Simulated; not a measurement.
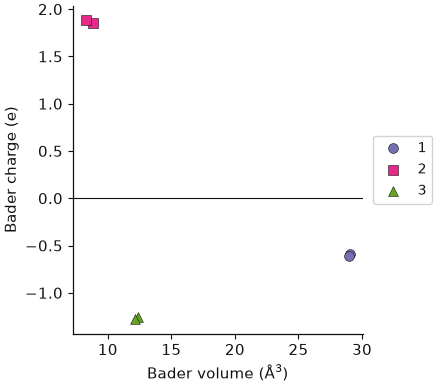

Bader charges of the atoms (positive: electrons lost), against the volumes of their basins.

The material is VClO, space group P1, 6 atoms in the cell, a distorted cell.

Computed with an electronic-structure code: DFT with PBE, PAW plane waves, Ueff = 5.74 eV on V d, spin-polarised, 5×6×3 k mesh.

Which number is which element?

1 is Cl; 2 is V; 3 is O. The Bader charges are V +1.87 e, Cl −0.60 e and O −1.27 e.

The atoms aren't at rest in this cell (largest force 2.9 eV/Å), so the relaxed material can differ. The cell is at 12 GPa in this functional.

Timing: the run behind this (6 atoms in its input) took 91 s of wall time on one thread (processor not recorded). The program was a development build.
